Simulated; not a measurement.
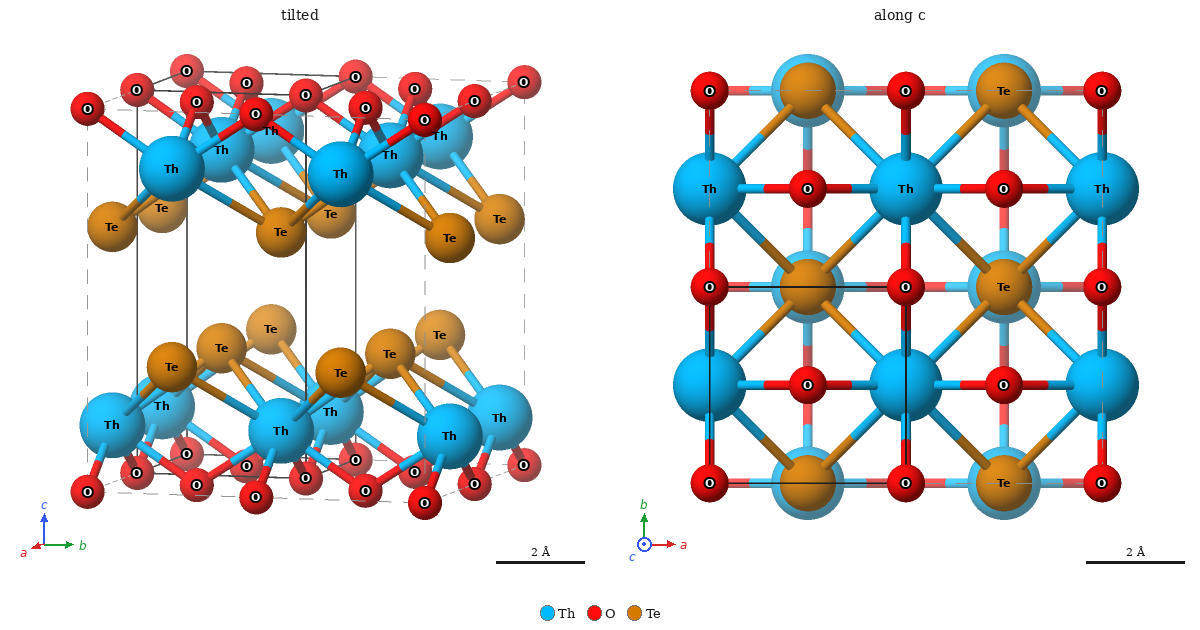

A ball-and-stick rendering, viewed slightly off an axis and along the c axis. A block of 2×2×1 cells is shown, with one conventional unit cell in solid outline. Cell: a = 4.039 Å, b = 4.039 Å, c = 8.852 Å, α = 90.00°, β = 90.00°, γ = 90.00°.

- The solid is ThTeO.
- The lattice is primitive tetragonal and the space group P4/nmm (No. 129).
- Structure type: PbFCl type.
- Atoms per cell: 6 (2 Th, 2 Te, 2 O).
- Every Th atom has four O and four Te (about 2.4 Å to O, 3.3 Å to Te) as neighbours. O is linked to four Th in a tetrahedral arrangement at about 2.4 Å. The coordination shell of Te holds four Th at about 3.3 Å.
- The contacts within bonding distance build ThTeO layers parallel to (001).

Its origin is a structure type known for this compound. It was relaxed at fixed volume with DFT PBE, scalar-relativistic, plane waves, PAW.

Cost: the PBE fixed-volume relaxation behind this (6 atoms in its input) needed 11 s of wall time on 8 threads of Arm Neoverse V1, with a peak memory of 0.74 GiB. The host was shared, so the time is rough. The program was a development build.
